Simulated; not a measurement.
Band-structure calculation, with input and output: BaSrO2

- system: BaSrO2 (4 atoms in the cell)
- method: DFT, r2SCAN, plane waves, PAW, no spin polarisation

The structure was built on a prototype by a generator; it need not be a known phase. The geometry comes from this level: r2SCAN.

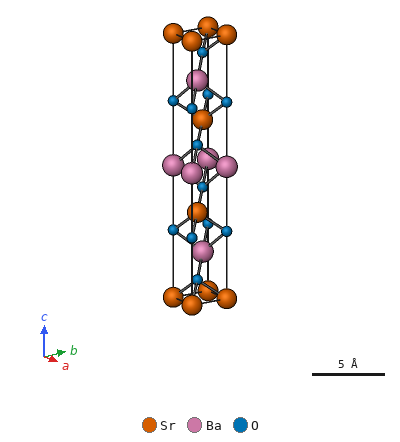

**Figure 1.** The input geometry (ball-and-stick view of the cell 3 times as large as that of the calculation, set on its symmetry axes, seen slightly off an axis). An atom can appear more than once, as a periodic image. Near neighbours in the periodic cell (some may lie outside the picture): Sr has 6 O at 2.62 Å; Ba has 6 O at 2.73 Å; O has 3 Ba at 2.73 Å and 3 Sr at 2.62 Å.

The input
```yaml
crystal:
  lattice:
    - [1.8879223841, 1.0899924966, 6.2066652949]
    - [-1.8879223841, 1.0899924966, 6.2066652949]
    - [0.0, -2.1799849933, 6.2066652949]
  atoms:
    - { symbol: Sr, position: [1.0, 0.0, 0.0] }
    - { symbol: Ba, position: [0.5, 0.5, 0.5] }
    - { symbol: O, position: [0.2551846626, 0.2551846626, 0.2551846626] }
    - { symbol: O, position: [0.7448153374, 0.7448153374, 0.7448153374] }
kpoints:
  mp_grid: { grid: [8, 8, 8] }
  band_path:
    path:
      - [0.0, 0.0, 0.0]
      - [0.5, 0.5, 0.5]
      - [0.8127725761, 0.1872274239, 0.5]
      - [0.5, -0.1872274239, 0.1872274239]
      - [0.5, 0.0, 0.0]
      - [0.343613712, -0.343613712, 0.0]
      - [0.656386288, 0.0, 0.343613712]
      - [0.5, 0.0, 0.5]
      - [0.0, 0.5, 0.5]
    npoints: 1
hamiltonian:
  xc: r2scan
scf:
  occupations: { method: fixed }
  n_extra_bands: 5
output:
  forces: true
  stress: true
  eigenvalues: true
```

Run on 2 threads of Arm Neoverse V1, 24 GiB of memory available, shared host.

Run as:
```bash
dft run input.yaml --threads 2 --pin off --max-ram 2211MiB --backend cpu --events-out ev --progress --plain --runs-dir out
```

Log
```
basis.fft_grid_basis auto: the FFT boxes are laid along the combinations [[1, 0, -1], [0, 1, -1], [0, 0, 1]] of the cell's own vectors, 3.776, 3.776 and 6.578 Å long. The dense box has 30×30×48 points. Along the cell's own vectors, as sized, it would have 48×48×48, 2.56 times as many. Of the 12 symmetry operations that the crystal satisfies within crystal.symmetry.tolerance (time reversal apart; of a slab, those that keep its plane) the dense box along the cell's own vectors carries 12, and the one as laid loses 8 of those. basis.fft_grid_basis: typed keeps the cell's own vectors: state it where this run's energies or levels are differenced outside the engine with another run's, or held beside a run that keeps those vectors.
scf.n_extra_bands = 5 over 16 filled bands (N_el = 32.0): the run solves 21 bands
Engine: dft, aarch64-unknown-linux-gnu
Pseudopotentials: kind: paw
Pseudopotential: Sr, paw, valence charge 10, recommended cutoff 500 eV (meta_gga), Sr.paw
Pseudopotential: Ba, paw, valence charge 10, recommended cutoff 500 eV (meta_gga), Ba.paw
Pseudopotential: O, paw, valence charge 6, recommended cutoff 500 eV (meta_gga), O.paw
Functional definition: r2SCAN
  parameter k0 = 0.174
  parameter k1 = 0.065
  parameter a1 = 4.9479
  exchange = r2scan_x(k0 = k0, k1 = k1, a1 = a1)
  correlation = r2scan_c
Crystal: 4 atoms, lattice volume = 76.633 Å³
Basis set: ecut = 500 eV, 1919 PW (Γ), FFT grids on a1−a3, a2−a3, a3, exchange–correlation on 120×120×192 points (64 copies of the dense FFT grid, shifted against one another)
Bands: 21, of which v1, the nominal top of the filled ones, is band 16 counted from 1 (15 counted from 0)
Symmetry: 12 space group operations
Space group: R-3m (ITA 166), of the structure as read, at distance tolerance 4.2e-5 Å
k-points: 65 of 512
Non-local potential: Sr, projectors of the file, l = 0: 3, l = 1: 2, l = 2: 2
Non-local potential: Ba, projectors of the file, l = 0: 3, l = 1: 2, l = 2: 2, l = 3: 2
Non-local potential: O, projectors of the file, l = 0: 2, l = 1: 2, l = 2: 1
PAW form: soft (Blöchl's): semilocal exchange-correlation on the pseudo side does not see the compensation charge
PAW frozen core: Sr, regenerated for the run's functional (the file was generated under x = pbe(κ = 0.804, μ = 0.2195149727645171), c = pbe(β = 0.06672455060314922))
PAW frozen core: Ba, regenerated for the run's functional (the file was generated under x = pbe(κ = 0.804, μ = 0.2195149727645171), c = pbe(β = 0.06672455060314922))
PAW frozen core: O, regenerated for the run's functional (the file was generated under x = pbe(κ = 0.804, μ = 0.2195149727645171), c = pbe(β = 0.06672455060314922))
PAW one-centre angular grid: Sr, 302 points (default); XC on 160 Gauss nodes
PAW one-centre angular grid: Ba, 302 points (default); XC on 160 Gauss nodes
PAW one-centre angular grid: O, 302 points (default); XC on 160 Gauss nodes
Initial density: superposition of atomic densities (neutral atoms: chi_scale 0, normalization atom), corrected by the library's trained network
Initial wavefunctions: pseudopotential atomic-orbital guess
Functional: x = r2scan, c = r2scan; τ floored in thin density (d = 2e-4 eV/Å³)
SCF iter   1: F=—  HF=-10662.761574 eV  |F-HF|=—  |Δ(HF+E_count)|=         —  Δρ=9.04e-3  dr2=9.27e-2  dr2_τ=1.03e-1  ethr=1.77e-3  ⟨swp⟩=5.2  Hψ=6851  notcnv=0  defer=164
preconditioner: auto → Resta (q_TF=auto, 2.359 Å⁻¹)  ε∞=3.3  [insulator: Δε(μ)=3.281 eV  Ē_g=14.709 eV  n_scr=22 (ndim 8)  ℏωp=22.4 eV  f_vac=0.000  ε∞_Penn≈3.3]
SCF iter   2: F=—  HF=-10662.927178 eV  |F-HF|=—  |Δ(HF+E_count)|=   1.66e-1  Δρ=5.13e-3  dr2=8.14e-3  dr2_τ=4.01e-3  ethr=2.90e-4  ⟨swp⟩=2.3  Hψ=2977  notcnv=0  defer=185
SCF iter   3: F=—  HF=-10662.926150 eV  |F-HF|=—  |Δ(HF+E_count)|=   1.03e-3  Δρ=1.99e-3  dr2=2.53e-3  dr2_τ=2.14e-4  ethr=2.54e-5  ⟨swp⟩=2.5  Hψ=2054  notcnv=0  defer=195
SCF iter   4: F=—  HF=-10662.925665 eV  |F-HF|=—  |Δ(HF+E_count)|=   4.85e-4  Δρ=4.85e-4  dr2=1.23e-4  dr2_τ=1.57e-5  ethr=7.91e-6  ⟨swp⟩=3.0  Hψ=2119  notcnv=0  defer=195
SCF iter   5: F=—  HF=-10662.925673 eV  |F-HF|=—  |Δ(HF+E_count)|=   7.85e-6  Δρ=1.03e-4  dr2=1.09e-5  dr2_τ=6.90e-7  ethr=3.83e-7  ⟨swp⟩=2.8  Hψ=2302  notcnv=0  defer=195
SCF iter   6: F=—  HF=-10662.925674 eV  |F-HF|=—  |Δ(HF+E_count)|=   1.12e-6  Δρ=2.30e-5  dr2=4.98e-7  dr2_τ=2.07e-8  ethr=3.42e-8  ⟨swp⟩=2.0  Hψ=1711  notcnv=0  defer=114
SCF iter   7: F=-10662.925674 eV  HF=-10662.925674 eV  |F-HF|=1.31e-10  |Δ(HF+E_count)|=   3.73e-8  Δρ=1.80e-6  dr2=2.56e-9  dr2_τ=3.32e-10  ethr=3.13e-10  ⟨swp⟩=13.8  Hψ=9931  notcnv=0
SCF 1 converged in 7 iterations: F = -10662.925674 eV  dr2 = 2.56e-9
  greatest PAW one-centre occupation: 0.988 electrons in one spin orbital (limit 2), on the Sr atom at site 0 (counted from 0), in its partial waves of l = 0
```

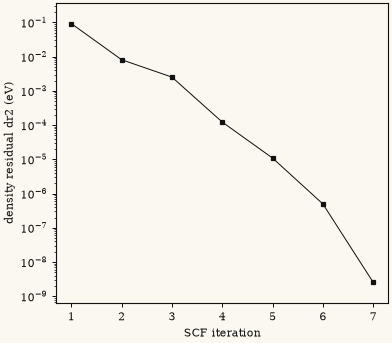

**Figure 2.** Convergence of the self-consistent field: density residual dr2 against the SCF iteration. The residual falls at every step.

```
NSCF: frozen V_eff on 9 k-points
SCF converged after 7 iterations
Free energy (F): -10662.925674 eV
Harris-Foulkes:  -10662.925674 eV  (|F-HF|=1.31e-10)
Internal energy: -10662.925674 eV  (E = F + TS)
E sigma→0 (E₀):  -10662.925674 eV
Fermi energy:    7.844442 eV
--- Per-component energies (eV) ---
  E_band       = -94.339552
  E_kinetic    = 770.085869
  E_local      = -1444.500583  (includes V_loc(G=0)·N_el)
  E_nonlocal   = 352.033999
  E_hartree    = 444.786063
  E_xc         = -471.615335
  E_vxc        = -542.864717  (∫ρ·V_xc dr)
  E_paw        = -8286.269867  (= ΣΔE_a)
  E_vpaw       = -149.476816  (= ΣTr[D̂ρ^β])
  E_aug_tail   = 0.002014  (compensation charges beyond the density's cutoff)
  E_vtau       = 30.809814  (kinetic-family band-sum trace: ∫τ·v_τ [+ j·A + Jᵃ·Aᵃ] dr)
  E_ewald      = -2027.308331
  E_core_change = -0.139502  (= ΣΔE_core)
  E_smearing   = -0.000000  (= −TS)
  E_closure    = -0.000000  (closes the sum)
  Σ components = -10662.925674   (vs F -10662.925674, Δ=0.00e0)
--- Forces (eV/Å), atoms counted from 1 ---
  atom   1  Sr    -0.00000000     0.00000000    -0.00000000
  atom   2  Ba     0.00000000     0.00000000    -0.00000000
  atom   3  O      0.00000000    -0.00000000     0.00453356
  atom   4  O      0.00000000     0.00000000    -0.00453356
  max |Σ_I F_I| component: 8.67e-19 eV/Å
--- Stress (GPa, compression-positive) ---
        0.010851       0.000000       0.000000
        0.000000       0.010851      -0.000000
        0.000000      -0.000000       0.023504
  P = ⅓ Tr σ = 0.0151 GPa (0.151 kbar)
--- Band table (eV; the first three rows and the last of 65) ---
  k-point 0: bands = ["-25.6512", "-18.2661", "-9.0461", "-7.9835", "-6.8346", "-6.8346", "-6.3429", "-2.4762", "-2.3909", "-2.3909", "6.0249", "6.7106", "6.7106", "7.7383", "7.7383", "7.7657", "12.3368", "13.3110", "13.8615", "13.8615", "14.7933"]
  k-point 1: bands = ["-25.6427", "-18.2306", "-8.9597", "-8.1711", "-6.8547", "-6.7510", "-6.4114", "-2.5874", "-2.5166", "-2.4528", "6.2464", "6.7874", "6.9420", "7.3065", "7.6714", "7.6731", "12.8934", "13.2718", "13.6634", "14.2499", "14.8203"]
  k-point 2: bands = ["-25.6223", "-18.1427", "-8.7754", "-8.4696", "-6.9026", "-6.7870", "-6.4860", "-2.9611", "-2.6505", "-2.5968", "6.4503", "6.8012", "6.9540", "7.4523", "7.5132", "7.5339", "12.5402", "13.9571", "14.1012", "14.5273", "15.2825"]
  k-point 64: bands = ["-25.6508", "-18.2703", "-8.7000", "-8.4222", "-6.8345", "-6.8345", "-6.2503", "-2.4753", "-2.3928", "-2.3928", "6.5853", "6.9379", "7.1479", "7.1479", "7.2141", "7.2141", "12.9221", "14.0425", "14.5252", "14.5252", "14.5340"]
```

File bands.tsv
```
# k_distance	band_0	band_1	band_2	band_3	band_4	band_5	band_6	band_7	band_8	band_9	band_10	band_11	band_12	band_13	band_14	band_15	band_16	band_17	band_18	band_19	band_20
# fermi_ev = 7.844442
# lock_threshold_ev = 1e-6
# [0, 0, 0] at k_distance = 0.000000
# [0.5, 0.5, 0.5] at k_distance = 0.506164
# [0.8127725761, 0.1872274239, 0.5] at k_distance = 1.547101
# [0.5, -0.1872274239, 0.1872274239] at k_distance = 1.904753
# [0.5, 0, 0] at k_distance = 2.527864
# [0.343613712, -0.343613712, 0] at k_distance = 3.124763
# [0.656386288, 0, 0.343613712] at k_distance = 3.467370
# [0.5, 0, 0.5] at k_distance = 3.987838
# [0, 0.5, 0.5] at k_distance = 5.651886
# levels_relative_to = fermi_ev
# free_energy_ev = -10662.925674
# largest_residual_norms_ev = 1.051e-3 7.405e-4 2.870e-3 2.251e-3 1.645e-3 3.048e-3 2.539e-3 2.089e-3 2.259e-3 2.389e-3 2.208e-3 2.347e-3 2.026e-3 2.427e-3 2.441e-3 2.085e-3 1.851e-3 2.320e-3 2.393e-3 2.164e-3 2.227e-3
0.000000	-33.495598	-26.110504	-16.890532	-15.827973	-14.679060	-14.679060	-14.187343	-10.320656	-10.235349	-10.235349	-1.819520	-1.133858	-1.133858	-0.106165	-0.106165	-0.078780	4.492352	5.466514	6.017049	6.017049	6.948885
0.506164	-33.495264	-26.114746	-16.544478	-16.266686	-14.678938	-14.678938	-14.094758	-10.319779	-10.237227	-10.237227	-1.259117	-0.906565	-0.696502	-0.696502	-0.630349	-0.630349	5.077695	6.198014	6.680769	6.680769	6.689556
1.547101	-33.430704	-25.825564	-16.557175	-16.481607	-15.015003	-14.560845	-14.496683	-11.065925	-11.005865	-10.780017	-1.250010	-1.053273	-0.859347	-0.493673	-0.308506	-0.231599	5.149341	5.626172	6.694490	7.405051	8.853406
1.904753	-33.430704	-25.825564	-16.557175	-16.481607	-15.015003	-14.560845	-14.496683	-11.065925	-11.005865	-10.780017	-1.250010	-1.053273	-0.859347	-0.493673	-0.308506	-0.231599	5.149341	5.626172	6.694490	7.405051	8.853406
2.527864	-33.437580	-25.857276	-16.728472	-16.229704	-15.038859	-14.813609	-14.170672	-11.347883	-10.680727	-10.633661	-1.064038	-0.903624	-0.892682	-0.698400	-0.476695	-0.243818	4.115123	5.477949	7.508378	7.734960	8.503746
3.124763	-33.430404	-25.824183	-16.554311	-16.481018	-15.015317	-14.545179	-14.524724	-11.041081	-11.030114	-10.783411	-1.302887	-1.055563	-0.866937	-0.470642	-0.316400	-0.170164	5.194965	6.084818	6.158001	7.386386	8.805707
3.467370	-33.430404	-25.824183	-16.554311	-16.481018	-15.015317	-14.545179	-14.524724	-11.041081	-11.030114	-10.783411	-1.302887	-1.055563	-0.866937	-0.470642	-0.316400	-0.170164	5.194965	6.084818	6.158001	7.386386	8.805707
3.987838	-33.437571	-25.856458	-16.906821	-15.936202	-15.079293	-14.817073	-14.317474	-11.244467	-10.633834	-10.618911	-1.870018	-1.175681	-1.134131	-0.057372	-0.032198	0.000000	3.031148	6.430840	7.515811	8.635662	8.731665
5.651886	-33.437571	-25.856458	-16.906821	-15.936202	-15.079293	-14.817073	-14.317474	-11.244467	-10.633834	-10.618911	-1.870018	-1.175681	-1.134131	-0.057372	-0.032198	0.000000	3.031148	6.430840	7.515811	8.635662	8.731665
```

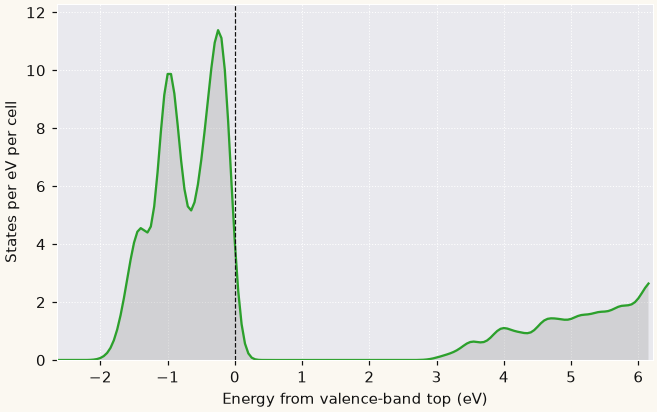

**Figure 3.** Density of states (the curve is built from the levels of the k mesh with Gaussians 0.3 eV wide, which also blur the band edges), with energies from the valence-band top. There is a gap of 3.03 eV on the k-point mesh. Small ripples come from the finite k-point mesh.

Results in brief

```json
{"quantity": "outcome", "value": "converged"}
{"quantity": "space group (tolerance 0.01 Å)", "value": "R-3m (166)"}
{"quantity": "electrons treated", "value": "32"}
{"quantity": "free energy", "value": "−10662.9257 eV"}
{"quantity": "Fermi energy", "value": "7.844 eV"}
{"quantity": "gap on the k-point mesh", "value": "3.03 eV"}
{"quantity": "pressure", "value": "0.02 GPa"}
{"quantity": "largest force (length of the vector)", "value": "0.005 eV/Å"}
{"quantity": "wall time", "value": "11 s (CPU time 21 s)"}
{"quantity": "peak memory", "value": "0.6 GiB"}
```
